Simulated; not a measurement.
# Band-structure calculation, with input and output: K₂Se

The run: band-structure calculation of K₂Se (Fm-3m, 3 atoms in the cell). Method and program: DFT, LDA, plane waves, PAW, no spin polarisation.

The structure was built on a prototype by a generator. The geometry comes from this level: r2SCAN. Figures and captions count atoms from 1; the log counts them from 0 in places.

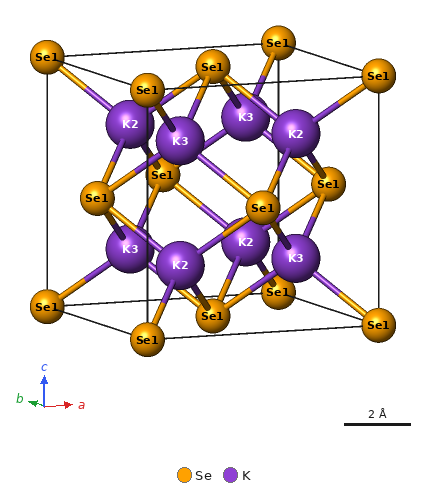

Figure 1. The structure (ball-and-stick view of the cell 4 times as large as that of the calculation, set on its symmetry axes, seen slightly off an axis; atoms are numbered from 1 in the order of the input). An atom can appear more than once, as a periodic image. Near neighbours in the periodic cell (some may lie outside the picture): Se has 8 K at 3.33 Å; K has 4 Se at 3.33 Å.

The input
```yaml
crystal:
  lattice:
    - [0.0, 3.8404984988, 3.8404984988]
    - [3.8404984988, 0.0, 3.8404984988]
    - [3.8404984988, 3.8404984988, 0.0]
  atoms:
    - { symbol: Se, position: [0.0, 0.0, 0.0] }
    - { symbol: K, position: [0.25, 0.25, 0.25] }
    - { symbol: K, position: [0.75, 0.75, 0.75] }
kpoints:
  mp_grid: { grid: [6, 6, 6] }
  band_path:
    path:
      - [0.0, 0.0, 0.0]
      - [0.5, 0.0, 0.5]
      - [0.625, 0.25, 0.625]
      - [0.375, 0.375, 0.75]
      - [0.5, 0.5, 0.5]
      - [0.5, 0.25, 0.75]
      - [0.0, 0.5, 0.5]
    npoints: 1
hamiltonian:
  xc: lda
scf:
  occupations: { method: fixed }
  n_extra_bands: 4
output:
  forces: true
  stress: true
  eigenvalues: true
  write_density: true
  write_potential: true
  elf: true
  volumetric_format: npy
```

Run on 2 threads of Arm Neoverse V1, 24 GiB of memory available, shared host.

Command:
```bash
dft run input.yaml --threads 2 --pin off --max-ram 2211MiB --backend cpu --events-out ev --progress --plain --runs-dir out
```

Log
```
scf.n_extra_bands = 4 over 17 filled bands (N_el = 34.0): the run solves 21 bands
Engine: dft, aarch64-unknown-linux-gnu
Pseudopotentials: kind: paw
Pseudopotential: Se, paw, valence charge 16, recommended cutoff 420 eV (normal), Se.paw
Pseudopotential: K, paw, valence charge 9, recommended cutoff 420 eV (normal), K.paw
Functional definition: SPW92
  exchange = slater_x
  correlation = pw_c
Crystal: 3 atoms, lattice volume = 113.290 Å³
Basis set: ecut = 420 eV, 2229 PW (Γ)
Bands: 21, of which v1, the nominal top of the filled ones, is band 17 counted from 1 (16 counted from 0)
Symmetry: 48 space group operations
Space group: Fm-3m (ITA 225), of the structure as read, at distance tolerance 4.8e-5 Å
k-points: 16 of 216
Non-local potential: Se, projectors of the file, l = 0: 2, l = 1: 2, l = 2: 3, l = 3: 1
Non-local potential: K, projectors of the file, l = 0: 3, l = 1: 2, l = 2: 2
PAW form: soft (Blöchl's): semilocal exchange-correlation on the pseudo side does not see the compensation charge
PAW frozen core: Se, regenerated for the run's functional, and the local potential with it (the file was generated under x = pbe(κ = 0.804, μ = 0.2195149727645171), c = pbe(β = 0.06672455060314922))
PAW frozen core: K, regenerated for the run's functional, and the local potential with it (the file was generated under x = pbe(κ = 0.804, μ = 0.2195149727645171), c = pbe(β = 0.06672455060314922))
PAW one-centre angular grid: Se, 590 points (default); XC on 64 Gauss nodes
PAW one-centre angular grid: K, 110 points (default); XC on 64 Gauss nodes
Initial density: superposition of atomic densities (neutral atoms: chi_scale 0, normalization atom), corrected by the library's trained network
Initial wavefunctions: pseudopotential atomic-orbital guess
Functional: x = slater, c = lda
SCF iter   1: F=—  HF=-8379.134657 eV  |F-HF|=—  |Δ(HF+E_count)|=         —  Δρ=4.61e-3  dr2=1.35e-2  ethr=1.77e-3  ⟨swp⟩=4.8  Hψ=1416  notcnv=0  defer=26
preconditioner: auto → none  [insulator: Δε(μ)=1.860 eV  Ē_g=13.603 eV  n_scr=14 (ndim 8)  ℏωp=15.6 eV  f_vac=0.194  ε∞_Penn≈2.3]
SCF iter   2: F=—  HF=-8379.130563 eV  |F-HF|=—  |Δ(HF+E_count)|=   4.09e-3  Δρ=2.28e-3  dr2=2.28e-3  ethr=3.96e-5  ⟨swp⟩=2.7  Hψ=640  notcnv=0  defer=29
SCF iter   3: F=—  HF=-8379.130046 eV  |F-HF|=—  |Δ(HF+E_count)|=   5.17e-4  Δρ=4.24e-4  dr2=3.70e-4  ethr=6.69e-6  ⟨swp⟩=2.0  Hψ=435  notcnv=0  defer=29
SCF iter   4: F=—  HF=-8379.129929 eV  |F-HF|=—  |Δ(HF+E_count)|=   1.17e-4  Δρ=1.10e-4  dr2=1.75e-5  ethr=1.09e-6  ⟨swp⟩=2.2  Hψ=638  notcnv=0  defer=28
SCF iter   5: F=—  HF=-8379.129923 eV  |F-HF|=—  |Δ(HF+E_count)|=   6.06e-6  Δρ=1.95e-5  dr2=2.63e-7  ethr=5.16e-8  ⟨swp⟩=2.0  Hψ=400  notcnv=0  defer=2
SCF iter   6: F=-8379.129923 eV  HF=-8379.129923 eV  |F-HF|=5.75e-10  |Δ(HF+E_count)|=   6.56e-9  Δρ=2.46e-6  dr2=3.85e-9  ethr=2.94e-10  ⟨swp⟩=10.6  Hψ=2320  notcnv=0
SCF 1 converged in 6 iterations: F = -8379.129923 eV  dr2 = 3.85e-9
  greatest PAW one-centre occupation: 1.000 electrons in one spin orbital (limit 2), on the Se atom at site 0 (counted from 0), in its partial waves of l = 2
NSCF: frozen V_eff on 7 k-points
SCF converged after 6 iterations
Free energy (F): -8379.129923 eV
Harris-Foulkes:  -8379.129923 eV  (|F-HF|=5.75e-10)
Internal energy: -8379.129923 eV  (E = F + TS)
E sigma→0 (E₀):  -8379.129923 eV
Fermi energy:    2.497899 eV
--- Per-component energies (eV) ---
  E_band       = -655.513159
  E_kinetic    = 626.771222
  E_local      = -4295.900536  (includes V_loc(G=0)·N_el)
  E_nonlocal   = -558.560309
  E_hartree    = 1922.712870
  E_xc         = -369.726024
  E_vxc        = -425.820185  (∫ρ·V_xc dr)
  E_paw        = -3312.287344  (= ΣΔE_a)
  E_vpaw       = 152.571879  (= ΣTr[D̂ρ^β])
  E_aug_tail   = -0.000599  (compensation charges beyond the density's cutoff)
  E_ewald      = -2394.871565
  E_core_change = 2.732362  (= ΣΔE_core)
  E_smearing   = -0.000000  (= −TS)
  E_closure    = 0.000000  (closes the sum)
  Σ components = -8379.129923   (vs F -8379.129923, Δ=0.00e0)
--- Forces (eV/Å), atoms counted from 1 ---
  atom   1  Se    -0.00000000     0.00000000     0.00000000
  atom   2  K     -0.00000000     0.00000000    -0.00000000
  atom   3  K      0.00000000     0.00000000     0.00000000
  max |Σ_I F_I| component: 1.16e-17 eV/Å
--- Stress (GPa, compression-positive) ---
       -1.510969       0.000000       0.000000
        0.000000      -1.510969      -0.000000
        0.000000       0.000000      -1.510969
  P = ⅓ Tr σ = -1.5110 GPa (-15.110 kbar)
--- Band table (eV; the first three rows and the last of 16) ---
  k-point 0: bands = ["-42.5752", "-42.5752", "-42.5752", "-42.5736", "-42.5736", "-26.4982", "-26.4402", "-10.2742", "-10.2742", "-10.2742", "-10.0865", "-10.0865", "-10.0865", "-7.5991", "2.3580", "2.3580", "2.3580", "4.3902", "7.6552", "7.6552", "9.6469"]
  k-point 1: bands = ["-42.5752", "-42.5752", "-42.5752", "-42.5736", "-42.5736", "-26.4941", "-26.4439", "-10.2697", "-10.2632", "-10.2632", "-10.1227", "-10.1005", "-10.1005", "-7.5532", "2.1264", "2.3846", "2.3846", "4.9731", "7.6687", "7.6687", "9.0269"]
  k-point 2: bands = ["-42.5752", "-42.5752", "-42.5752", "-42.5736", "-42.5736", "-26.4832", "-26.4542", "-10.2688", "-10.2319", "-10.2319", "-10.1825", "-10.1377", "-10.1377", "-7.4670", "1.8735", "2.4374", "2.4374", "6.0018", "7.7686", "7.7686", "7.9047"]
  k-point 15: bands = ["-42.5752", "-42.5752", "-42.5752", "-42.5736", "-42.5736", "-26.4730", "-26.4634", "-10.4349", "-10.3365", "-10.2577", "-10.1254", "-10.0515", "-10.0394", "-7.3842", "1.8819", "2.2807", "2.4812", "5.8612", "7.5174", "8.2117", "8.8125"]
```

File rho_z.tsv
```
# z_ang	rho[e/angstrom^3]
# format = dft-planar-average/11
# lattice	0.000000000	3.840498499	3.840498499
# lattice	3.840498499	0.000000000	3.840498499
# lattice	3.840498499	3.840498499	0.000000000
# sites	3
# site	34	0.000000000	0.000000000	0.000000000
# site	19	1.920249249	1.920249249	1.920249249
# site	19	5.760747748	5.760747748	5.760747748
0.000000	8.114955e-1
0.135782	7.503729e-1
0.271564	6.063793e-1
0.407346	4.583059e-1
0.543129	3.588858e-1
0.678911	3.150021e-1
0.814693	3.087487e-1
0.950475	3.190155e-1
1.086257	3.299879e-1
1.222039	3.332086e-1
1.357821	3.265667e-1
1.493603	3.100002e-1
1.629386	2.825387e-1
1.765168	2.442379e-1
1.900950	1.984981e-1
2.036732	1.514031e-1
2.172514	1.094690e-1
2.308296	7.696143e-2
2.444078	5.493908e-2
2.579860	4.263151e-2
2.715643	3.875625e-2
2.851425	4.263151e-2
2.987207	5.493908e-2
3.122989	7.696143e-2
3.258771	1.094690e-1
3.394553	1.514031e-1
3.530335	1.984981e-1
3.666117	2.442379e-1
3.801900	2.825387e-1
3.937682	3.100002e-1
4.073464	3.265667e-1
4.209246	3.332086e-1
4.345028	3.299879e-1
4.480810	3.190155e-1
4.616592	3.087487e-1
4.752374	3.150021e-1
4.888157	3.588858e-1
5.023939	4.583059e-1
5.159721	6.063793e-1
5.295503	7.503729e-1
```

File v_z.tsv
```
# z_ang	v_es[eV]	v_tot[eV]
# format = dft-planar-average/11
# xc	lda
# density_cutoff_ev	1680
# datasets	Se=:simpson_from_first_knot:soft:shift=-2261459	K=:simpson_from_first_knot:soft:shift=-888019
# lattice	0.000000000	3.840498499	3.840498499
# lattice	3.840498499	0.000000000	3.840498499
# lattice	3.840498499	3.840498499	0.000000000
# sites	3
# site	34	0.000000000	0.000000000	0.000000000
# site	19	1.920249249	1.920249249	1.920249249
# site	19	5.760747748	5.760747748	5.760747748
0.000000	3.022430e0	-5.787012e0
0.135782	2.974479e0	-5.832495e0
0.271564	2.814740e0	-5.986397e0
0.407346	2.533163e0	-6.262312e0
0.543129	2.170044e0	-6.622222e0
0.678911	1.820309e0	-6.968000e0
0.814693	1.596937e0	-7.175250e0
0.950475	1.559758e0	-7.166813e0
1.086257	1.662719e0	-6.972674e0
1.222039	1.799831e0	-6.688699e0
1.357821	1.932472e0	-6.348115e0
1.493603	2.117136e0	-5.892863e0
1.629386	2.395052e0	-5.285717e0
1.765168	2.771644e0	-4.531289e0
1.900950	3.235976e0	-3.655885e0
2.036732	3.753636e0	-2.714247e0
2.172514	4.267697e0	-1.788706e0
2.308296	4.708662e0	-9.795304e-1
2.444078	5.021223e0	-3.752215e-1
2.579860	5.189481e0	-2.007524e-2
2.715643	5.238514e0	9.320203e-2
2.851425	5.189481e0	-2.007524e-2
2.987207	5.021223e0	-3.752215e-1
3.122989	4.708662e0	-9.795304e-1
3.258771	4.267697e0	-1.788706e0
3.394553	3.753636e0	-2.714247e0
3.530335	3.235976e0	-3.655885e0
3.666117	2.771644e0	-4.531289e0
3.801900	2.395052e0	-5.285717e0
3.937682	2.117136e0	-5.892863e0
4.073464	1.932472e0	-6.348115e0
4.209246	1.799831e0	-6.688699e0
4.345028	1.662719e0	-6.972674e0
4.480810	1.559758e0	-7.166813e0
4.616592	1.596937e0	-7.175250e0
4.752374	1.820309e0	-6.968000e0
4.888157	2.170044e0	-6.622222e0
5.023939	2.533163e0	-6.262312e0
5.159721	2.814740e0	-5.986397e0
5.295503	2.974479e0	-5.832495e0
```

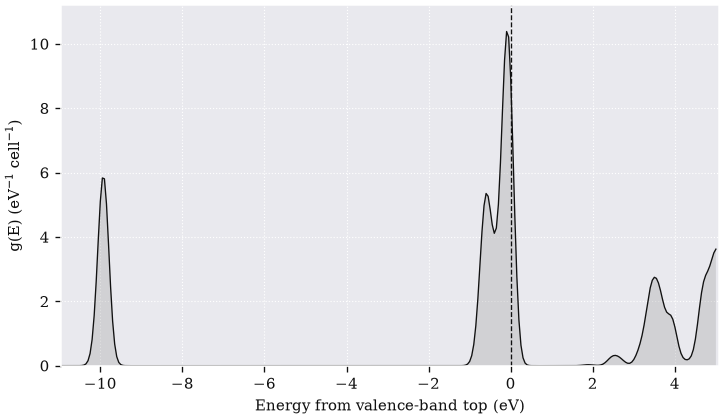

Figure 2. Density of states (the curve is built from the levels of the k mesh with Gaussians 0.3 eV wide, which also blur the band edges), with energies from the valence-band top. There is a gap of 1.89 eV on the k-point mesh. Small ripples come from the finite k-point mesh.

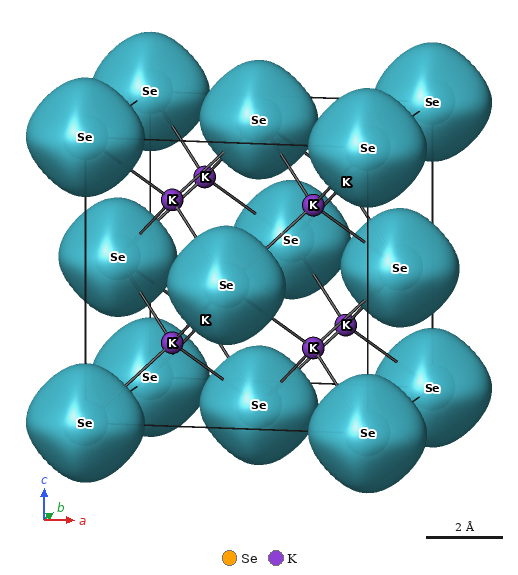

Figure 3. Isosurface of the electron localisation function at 0.7 (cyan), seen slightly off an axis. Core shells and regions of very low density are left out. Sticks mark near contacts. The outline is the cell set on symmetry axes. Profiles from the grid: K–Se (3.33 Å): the ELF peaks at about 0.80 in the valence shell of Se, 0.9 Å from its nucleus, and drops to about 0.05 between the two atoms, which marks two separate closed shells. The fields are those of the smooth PAW valence density.

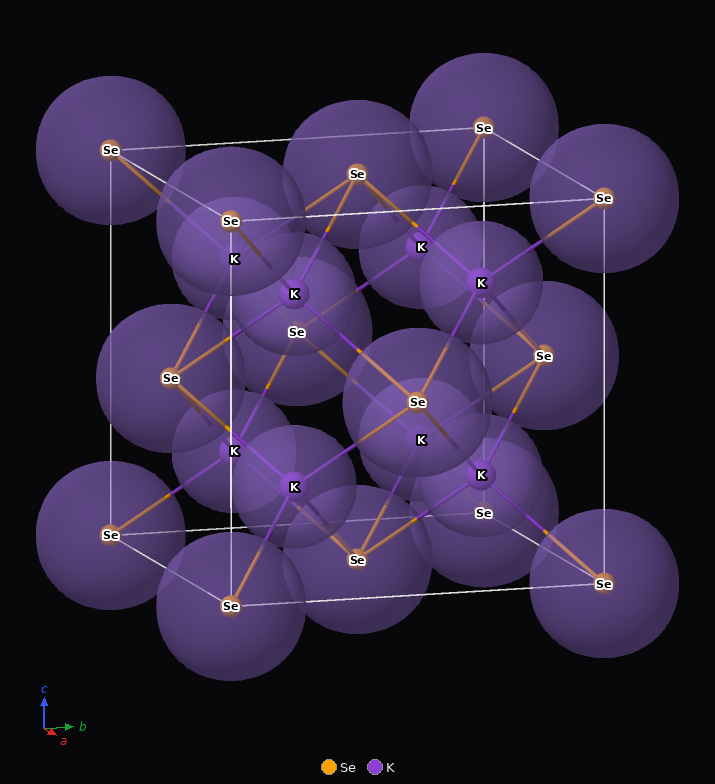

Figure 4. Isosurface of the valence electron density at 0.15 e/Å³ (purple), seen slightly off an axis. Sticks mark near contacts. The outline is the cell set on symmetry axes. At this value the density breaks into separate islands; it holds about 90 % of the electrons treated as valence (semicore included). It is pinched off along the K–Se (3.33 Å) contacts. On the grid the lowest density along these lines, outside the cores, is 0.09 e/Å³ (K–Se, 3.33 Å).

Results in brief

```csv
quantity,value
outcome,converged
space group (tolerance 0.01 Å),Fm-3m (225)
electrons treated,34
free energy,−8379.1299 eV
Fermi energy,2.498 eV
gap on the k-point mesh,1.89 eV
pressure,−1.51 GPa
largest force (length of the vector),under 0.001 eV/Å
wall time,1.9 s (CPU time 3.5 s)
peak memory,0.35 GiB
```
